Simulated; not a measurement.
**Pt: geometry relaxation**

- system: Pt (Fm-3m, 1 atom in the cell)
- method: DFT, PBE, PAW with the program's default frozen-core files, scalar-relativistic, no spin polarisation

The structure was built on a prototype by a generator; it need not be a known phase. Its volume is 0.62 times that of the source entry. It belongs to a series of runs on one base structure; here: fcc relaxed under pressure, PAW files. Figures and captions count atoms from 1; the log counts them from 0 in places.

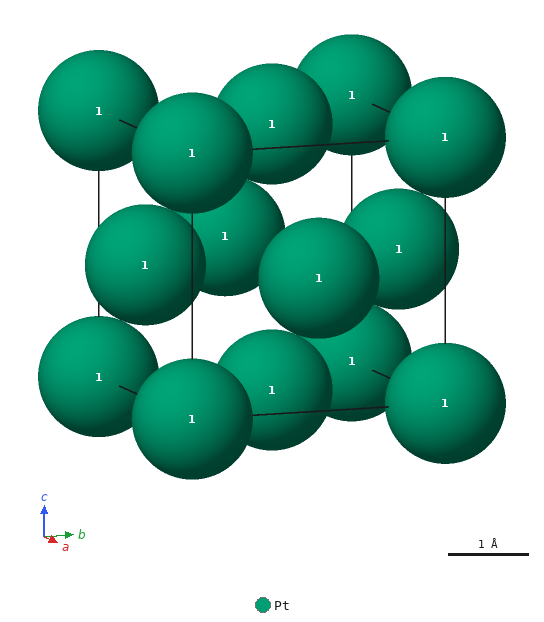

The starting structure (spheres-only view of the cell 4 times as large as that of the calculation, set on its symmetry axes, seen slightly off an axis; atoms are numbered from 1 in the order of the input).

Key numbers

- outcome: converged
- space group (tolerance 0.01 Å): Fm-3m (225)
- electrons treated: 18
- free energy: −12518.1899 eV
- Fermi energy: 40.860 eV
- pressure: 419.99 GPa
- final volume: 9.66 Å³
- largest force (length of the vector) at the end: under 0.001 eV/Å
- final cell: a = 2.391 Å, b = 2.391 Å, c = 2.391 Å, α = 60.00°, β = 60.00°, γ = 60.00°
- hardware: 1 thread of Intel Xeon (Sapphire Rapids), 64 GiB of memory available, shared host
- wall time: 7.1 s
- peak memory: 0.33 GiB

Remarks

Spin–orbit coupling is left out, which matters for Pt. The cell was relaxed to the target pressure of the input; what is minimised is then the enthalpy E + pV.

Input
```yaml
crystal:
  lattice:
    - [0.0, 1.6894509587, 1.6894509587]
    - [1.6894509587, 0.0, 1.6894509587]
    - [1.6894509587, 1.6894509587, 0.0]
  atoms:
    - { symbol: Pt, position: [0.0, 0.0, 0.0] }
kpoints:
  mp_grid: { grid: [19, 19, 19] }
scf:
  occupations: { method: fermi_dirac, width: 0.08 }
hamiltonian:
  xc: pbe
  pseudopotentials: { kind: paw }
output:
  forces: true
  stress: true
  eigenvalues: true
  write_density: true
  write_potential: true
  elf: true
  volumetric_format: npy
relax:
  f_tol: 0.005
  max_steps: 40
  cell: { p_target: 420.0, stress_tol: 0.21 }
```

Launch command:
```bash
dft run input.yaml --threads 1 --pin off --max-ram 3584MiB --backend cpu --events-out ev --progress --plain --runs-dir out
```

Output
```
Engine: dft, x86_64-unknown-linux-gnu
Pseudopotentials: kind: paw
Pseudopotential: Pt, paw, valence charge 18, recommended cutoff 420 eV (normal), Pt.paw
Functional definition: PBE
  parameter kappa = 0.804
  parameter beta = 0.06672455060314922
  exchange = pbe_x(kappa = kappa, mu = beta*pi^2/3)
  correlation = pbe_c(beta = beta)
Crystal: 1 atoms, lattice volume = 9.644 Å³
Basis set: ecut = 420 eV, 169 PW (Γ), exchange–correlation on 32×32×32 points (8 copies of the dense FFT grid, shifted against one another)
Bands: 13, of which v1, the nominal top of the filled ones, is band 9 counted from 1 (8 counted from 0)
Symmetry: 48 space group operations
Space group: Fm-3m (ITA 225), of the structure as read, at distance tolerance 2.1e-5 Å
k-points: 220 of 6859
Non-local potential: Pt, projectors of the file, l = 0: 3, l = 1: 2, l = 2: 2, l = 3: 1
PAW form: soft (Blöchl's): semilocal exchange-correlation on the pseudo side does not see the compensation charge
PAW one-centre angular grid: Pt, 590 points (default); XC on 64 Gauss nodes
Initial density: superposition of atomic densities (neutral atoms: chi_scale 0, normalization atom), corrected by the library's trained network
Initial wavefunctions: pseudopotential atomic-orbital guess
Functional: x = pbe(κ = 0.804, μ = 0.2195149727645171), c = pbe(β = 0.06672455060314922)
SCF iter   1: F=—  HF=-12518.154974 eV  |F-HF|=—  |Δ(HF+E_count)|=         —  Δρ=7.23e-3  dr2=1.37e-3  ethr=1.77e-3  ⟨swp⟩=5.5  Hψ=15980  notcnv=0
preconditioner: auto → none  [metal: Δε(μ)=0.026 eV  Ē_g=20.255 eV  σ=0.080 eV  W_gap=0.08  n_scr=0 (ndim 8)  ℏωp=37.8 eV  f_vac=0.000  D(μ)=0.91/eV (n_scr^D=14)]
SCF iter   2: F=—  HF=-12518.150827 eV  |F-HF|=—  |Δ(HF+E_count)|=   4.15e-3  Δρ=3.52e-3  dr2=2.57e-4  ethr=7.60e-6  ⟨swp⟩=1.4  Hψ=4805  notcnv=0
SCF iter   3: F=—  HF=-12518.149926 eV  |F-HF|=—  |Δ(HF+E_count)|=   9.01e-4  Δρ=5.86e-4  dr2=1.86e-5  ethr=1.43e-6  ⟨swp⟩=2.4  Hψ=4801  notcnv=0
SCF iter   4: F=—  HF=-12518.149916 eV  |F-HF|=—  |Δ(HF+E_count)|=   9.76e-6  Δρ=9.85e-5  dr2=2.35e-7  ethr=1.03e-7  ⟨swp⟩=2.0  Hψ=3896  notcnv=0
iter 5 did not close the SCF: its close was put off for the readings that it lacked (scf_convergence_deferred on its scf_iter line)
SCF iter   5: F=-12518.149916 eV  HF=-12518.149916 eV  |F-HF|=6.58e-9  |Δ(HF+E_count)|=   2.07e-8  Δρ=1.15e-5  dr2=8.43e-9  ethr=1.31e-9  ⟨swp⟩=2.2  Hψ=4631  notcnv=0
SCF iter   6: F=-12518.149916 eV  HF=-12518.149916 eV  |F-HF|=1.27e-10  |Δ(HF+E_count)|=   2.80e-9  Δρ=1.71e-6  dr2=1.62e-10  ethr=4.68e-11  ⟨swp⟩=5.0  Hψ=14751  notcnv=0
SCF 1 converged in 6 iterations: F = -12518.149916 eV  dr2 = 1.62e-10
  greatest PAW one-centre occupation: 1.000 electrons in one spin orbital (limit 2), on the Pt atom at site 0 (counted from 0), in its partial waves of l = 0
relax step   1: F+E_penalty+E_count = -12518.14991598 eV  Δ(F+E_penalty+E_count) = +0.000e0 eV  max|allowed force component| = 0.000e0 eV/Å  Δτ_max = 0.0000 Å  P = +423.008 GPa  Ω = 9.644 Å³  (6 SCF iters, accepted)
Crystal: 1 atoms, lattice volume = 9.691 Å³
Initial density: handed on by an earlier stage of this run
Initial wavefunctions: those handed on with the density
iter 1 solved again at ethr=2.75e-7 eV; its pass at ethr=3.10e-3 eV (dr2=4.95e-5 eV) is discarded
SCF iter   1: F=—  HF=-12518.270954 eV  |F-HF|=—  |Δ(HF+E_count)|=         —  Δρ=7.78e-4  dr2=3.57e-5  ethr=2.75e-7  ⟨swp⟩=2.0  Hψ=18164  notcnv=0
preconditioner: auto → none  [metal: Δε(μ)=0.027 eV  Ē_g=20.176 eV  σ=0.080 eV  W_gap=0.09  n_scr=0 (ndim 8)  ℏωp=37.7 eV  f_vac=0.000  D(μ)=0.91/eV (n_scr^D=14)]
SCF iter   2: F=—  HF=-12518.270947 eV  |F-HF|=—  |Δ(HF+E_count)|=   7.02e-6  Δρ=1.56e-4  dr2=6.02e-7  ethr=1.98e-7  ⟨swp⟩=2.6  Hψ=4414  notcnv=0
SCF iter   3: F=—  HF=-12518.270948 eV  |F-HF|=—  |Δ(HF+E_count)|=   1.21e-6  Δρ=5.70e-5  dr2=7.22e-8  ethr=5.56e-10  ⟨swp⟩=8.6  Hψ=18749  notcnv=0
SCF iter   4: F=-12518.270949 eV  HF=-12518.270949 eV  |F-HF|=8.37e-11  |Δ(HF+E_count)|=   2.37e-7  Δρ=2.46e-6  dr2=2.80e-10  ethr=4.01e-10  ⟨swp⟩=7.1  Hψ=13938  notcnv=0
SCF 2 converged in 4 iterations: F = -12518.270949 eV  dr2 = 2.80e-10
relax step   2: F+E_penalty+E_count = -12518.27094852 eV  Δ(F+E_penalty+E_count) = -1.210e-1 eV  max|allowed force component| = 0.000e0 eV/Å  Δτ_max = 0.0000 Å  P = +413.871 GPa  Ω = 9.691 Å³  energy of the carried Pulay correction = -7.201e-5 eV  (4 SCF iters, dr2 threshold 1.00e-7 eV, rejected (line search))
Crystal: 1 atoms, lattice volume = 9.659 Å³
iter 1 solved again at ethr=1.20e-7 eV; its pass at ethr=3.10e-3 eV (dr2=2.16e-5 eV) is discarded
SCF iter   1: F=—  HF=-12518.189929 eV  |F-HF|=—  |Δ(HF+E_count)|=         —  Δρ=5.18e-4  dr2=1.57e-5  ethr=1.20e-7  ⟨swp⟩=2.0  Hψ=18183  notcnv=0
preconditioner: auto → none  [metal: Δε(μ)=0.027 eV  Ē_g=20.228 eV  σ=0.080 eV  W_gap=0.08  n_scr=0 (ndim 8)  ℏωp=37.8 eV  f_vac=0.000  D(μ)=0.90/eV (n_scr^D=14)]
SCF iter   2: F=—  HF=-12518.189931 eV  |F-HF|=—  |Δ(HF+E_count)|=   1.71e-6  Δρ=1.05e-4  dr2=2.71e-7  ethr=8.71e-8  ⟨swp⟩=2.6  Hψ=4423  notcnv=0
SCF iter   3: F=—  HF=-12518.189927 eV  |F-HF|=—  |Δ(HF+E_count)|=   3.95e-6  Δρ=3.84e-5  dr2=3.28e-8  ethr=1.51e-9  ⟨swp⟩=1.6  Hψ=3420  notcnv=0
SCF iter   4: F=-12518.189927 eV  HF=-12518.189927 eV  |F-HF|=1.46e-11  |Δ(HF+E_count)|=   1.06e-7  Δρ=1.22e-6  dr2=7.93e-11  ethr=1.00e-12  ⟨swp⟩=5.6  Hψ=15056  notcnv=0
SCF 3 converged in 4 iterations: F = -12518.189927 eV  dr2 = 7.93e-11
relax step   3: F+E_penalty+E_count = -12518.18992685 eV  Δ(F+E_penalty+E_count) = -4.001e-2 eV  max|allowed force component| = 0.000e0 eV/Å  Δτ_max = 0.0000 Å  P = +419.988 GPa  Ω = 9.659 Å³  energy of the carried Pulay correction = -2.367e-5 eV  (4 SCF iters, accepted)
Initial wavefunctions: pseudopotential atomic-orbital guess (no wavefunctions were taken with the density)
iter 1 solved again at ethr=1.33e-8 eV; its pass at ethr=3.10e-3 eV (dr2=2.39e-6 eV) is discarded
SCF iter   1: F=—  HF=-12518.189934 eV  |F-HF|=—  |Δ(HF+E_count)|=         —  Δρ=2.91e-6  dr2=1.51e-10  ethr=1.33e-8  ⟨swp⟩=2.9  Hψ=23201  notcnv=0
preconditioner: auto → none  [metal: Δε(μ)=0.027 eV  Ē_g=20.227 eV  σ=0.080 eV  W_gap=0.08  n_scr=0 (ndim 8)  ℏωp=37.8 eV  f_vac=0.000  D(μ)=0.90/eV (n_scr^D=14)]
SCF iter   2: F=—  HF=-12518.189935 eV  |F-HF|=—  |Δ(HF+E_count)|=   6.66e-7  Δρ=1.38e-6  dr2=3.40e-11  ethr=1.00e-12  ⟨swp⟩=8.4  Hψ=16478  notcnv=0
SCF iter   3: F=-12518.189935 eV  HF=-12518.189935 eV  |F-HF|=3.64e-12  |Δ(HF+E_count)|=  2.00e-11  Δρ=1.62e-7  dr2=1.45e-12  ethr=1.00e-12  ⟨swp⟩=4.2  Hψ=11724  notcnv=0
SCF 4 converged in 3 iterations: F = -12518.189935 eV  dr2 = 1.45e-12
relax step   4: F+E_penalty+E_count = -12518.18993505 eV  Δ(F+E_penalty+E_count) = -8.205e-6 eV  max|allowed force component| = 0.000e0 eV/Å  Δτ_max = 0.0000 Å  P = +419.989 GPa  Ω = 9.659 Å³  stress off target by 1.14e-2 GPa  SCF on the basis re-selected at this cell (its energy is not comparable with the rows above)  (3 SCF iters)
```

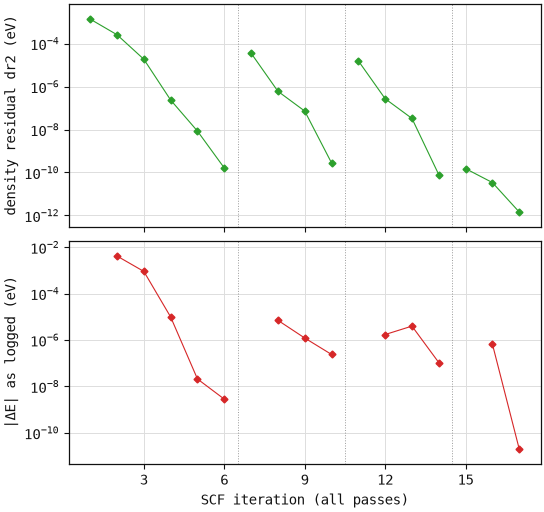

Convergence of the self-consistent field: density residual dr2 and size of the energy change against the SCF iteration. The dotted lines part the SCF passes of the relaxation: geometry steps, rejected trials and re-solves on a re-selected basis. The passes take 6, 4, 4 and 3 iterations.

```
basis re-selected at this cell: Δ(F+E_penalty+E_count) = -8.205e-6 eV, ΔP = +0.001 GPa vs the last step (what re-selecting the basis moved, of the pressure what is left beyond the Pulay correction that the steps carried, after the strain that the cell walked since its last selection, with what the two solves' SCF thresholds leave and, on support functions, any second-order correction that the steps lacked; it is no measure of the basis error at this ecutwfc). This SCF's stress stands 1.14e-2 GPa from its target on what of the cell is left free (relax.cell.stress_tol is 2.10e-1 GPa) and its largest allowed force component is 0.00e0 eV/Å (relax.f_tol is 5.00e-3 eV/Å): within both
SCF converged after 3 iterations
Free energy (F): -12518.189935 eV
Harris-Foulkes:  -12518.189935 eV  (|F-HF|=3.64e-12)
Internal energy: -12518.171233 eV  (E = F + TS)
E sigma→0 (E₀):  -12518.180584 eV
Entropy (-TS):   -0.018702 eV (-18.702 meV/atom)
Fermi energy:    40.859852 eV
--- Per-component energies (eV) ---
  E_band       = 132.601351
  E_kinetic    = 670.058525
  E_local      = -866.864783  (includes V_loc(G=0)·N_el)
  E_nonlocal   = 204.364366
  E_hartree    = 367.954823
  E_xc         = -271.390396
  E_vxc        = -315.802312  (∫ρ·V_xc dr)
  E_paw        = -9458.637901  (= ΣΔE_a)
  E_vpaw       = -295.064287  (= ΣTr[D̂ρ^β])
  E_aug_tail   = 0.000153  (compensation charges beyond the density's cutoff)
  E_ewald      = -3163.656020
  E_smearing   = -0.018702  (= −TS)
  E_closure    = 0.000000  (closes the sum)
  Σ components = -12518.189935   (vs F -12518.189935, Δ=0.00e0)
--- Forces (eV/Å), atoms counted from 1 ---
  atom   1  Pt    -0.00000000    -0.00000000     0.00000000
  max |Σ_I F_I| component: 9.86e-32 eV/Å
--- Stress (GPa, compression-positive) ---
      419.988623       0.000000      -0.000000
        0.000000     419.988623       0.000000
       -0.000000      -0.000000     419.988623
  P = ⅓ Tr σ = 419.9886 GPa (4199.886 kbar)
--- Band table (eV; the first three rows and the last of 220) ---
  k-point 0: bands = ["-59.9921", "-13.3370", "-13.3370", "-13.3370", "24.8032", "33.1556", "33.1556", "33.1556", "37.5378", "37.5378", "52.8819", "60.5575", "60.5575"]
  k-point 1: bands = ["-59.9849", "-13.4042", "-13.3454", "-13.3454", "24.9896", "33.0462", "33.2404", "33.2404", "37.4679", "37.4679", "53.2214", "59.8501", "60.8784"]
  k-point 2: bands = ["-59.9641", "-13.5962", "-13.3697", "-13.3697", "25.5194", "32.7741", "33.4657", "33.4657", "37.3062", "37.3062", "54.1541", "58.4304", "61.8148"]
  k-point 219: bands = ["-59.6352", "-14.8788", "-14.7924", "-14.1791", "29.5674", "31.5676", "32.4200", "36.4803", "41.9295", "50.8931", "51.9684", "53.2017", "57.8365"]
--- Relaxed structure (3 steps of the walk, 2 accepted, 1 SCFs on fresh bases) ---
  F+E_penalty+E_count = -12518.18993505 eV   max|allowed force component| = 0.000e0 eV/Å   (the final SCF, on the basis selected at the relaxed cell)
  cell:  # Å, volume = 9.6594 Å³
    - [1.2738430082238975e-34, 1.6903390977415662, 1.6903390977415662]
    - [1.6903390977415662, 0.0, 1.6903390977415662]
    - [1.6903390977415662, 1.6903390977415662, 0.0]
  atoms:
    - { symbol: Pt, position: [0.0, 0.0, 0.0] }
```

File rho_z.tsv
```
# z_ang	rho[e/angstrom^3]
# format = dft-planar-average/11
# lattice	0.000000000	1.690339098	1.690339098
# lattice	1.690339098	0.000000000	1.690339098
# lattice	1.690339098	1.690339098	0.000000000
# sites	1
# site	78	0.000000000	0.000000000	0.000000000
0.000000	3.190055e0
0.149406	3.083797e0
0.298813	2.776782e0
0.448219	2.314648e0
0.597625	1.788114e0
0.747031	1.306073e0
0.896438	9.496499e-1
1.045844	7.493387e-1
1.195250	6.885647e-1
1.344657	7.493387e-1
1.494063	9.496499e-1
1.643469	1.306073e0
1.792875	1.788114e0
1.942282	2.314648e0
2.091688	2.776782e0
2.241094	3.083797e0
```

File v_z.tsv
```
# z_ang	v_es[eV]	v_tot[eV]
# format = dft-planar-average/11
# xc	pbe
# density_cutoff_ev	1680
# datasets	Pt=:simpson_from_first_knot:soft
# lattice	0.000000000	1.690339098	1.690339098
# lattice	1.690339098	0.000000000	1.690339098
# lattice	1.690339098	1.690339098	0.000000000
# sites	1
# site	78	0.000000000	0.000000000	0.000000000
0.000000	4.772802e0	-1.513155e1
0.149406	5.624641e0	-1.409145e1
0.298813	8.084239e0	-1.106239e1
0.448219	1.189657e1	-6.330434e0
0.597625	1.667632e1	-3.785374e-1
0.747031	2.187583e1	6.060894e0
0.896438	2.670096e1	1.196068e1
1.045844	3.019518e1	1.619770e1
1.195250	3.149641e1	1.777328e1
1.344657	3.019518e1	1.619770e1
1.494063	2.670096e1	1.196068e1
1.643469	2.187583e1	6.060894e0
1.792875	1.667632e1	-3.785374e-1
1.942282	1.189657e1	-6.330434e0
2.091688	8.084239e0	-1.106239e1
2.241094	5.624641e0	-1.409145e1
```

Trajectory as extended XYZ (Å, eV, eV/Å), 4 frames, from step=1 to step=4
```
1
Lattice="0.0000 1.6895 1.6895 1.6895 0.0000 1.6895 1.6895 1.6895 0.0000" Properties=species:S:1:pos:R:3:forces:R:3 step=1 energy=-12518.14992 pressure_GPa=423.01
Pt    0.0000    0.0000    0.0000    0.0000   0.0000   0.0000
1
Lattice="0.0000 1.6922 1.6922 1.6922 0.0000 1.6922 1.6922 1.6922 0.0000" Properties=species:S:1:pos:R:3:forces:R:3 step=2 energy=-12518.27095 pressure_GPa=413.87 accepted=F
Pt    0.0000    0.0000    0.0000    0.0000   0.0000   0.0000
1
Lattice="0.0000 1.6903 1.6903 1.6903 0.0000 1.6903 1.6903 1.6903 0.0000" Properties=species:S:1:pos:R:3:forces:R:3 step=3 energy=-12518.18993 pressure_GPa=419.99
Pt    0.0000    0.0000    0.0000    0.0000   0.0000   0.0000
1
Lattice="0.0000 1.6903 1.6903 1.6903 0.0000 1.6903 1.6903 1.6903 0.0000" Properties=species:S:1:pos:R:3:forces:R:3 step=4 energy=-12518.18994 pressure_GPa=419.99
Pt    0.0000    0.0000    0.0000    0.0000   0.0000   0.0000
```

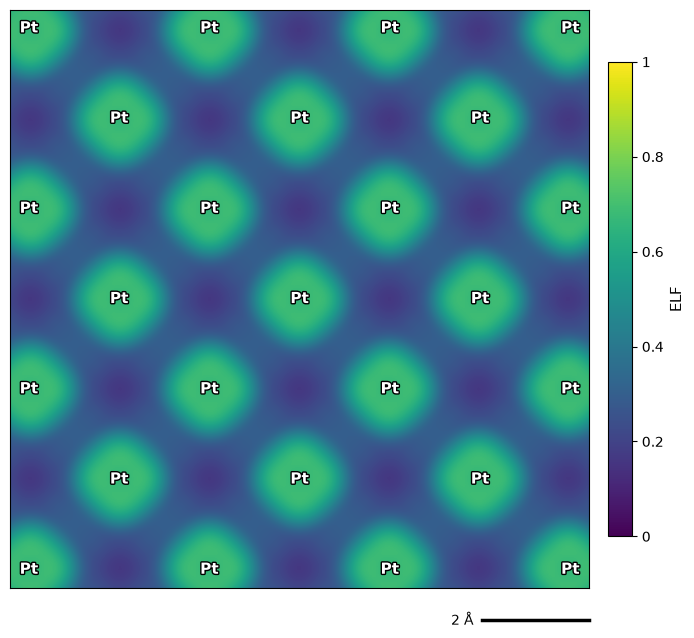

Electron localisation function on the (100) plane of the conventional cell. The section cuts through Pt sites. Pt–Pt (2.39 Å): the ELF is about 0.30 at the midpoint; no localised pair between them. The strong features right at Pt lie inside the PAW spheres (semicore, d or f shells) and say nothing about bonding. In a PAW calculation such maps are meaningful between the atoms, not at the nuclei.
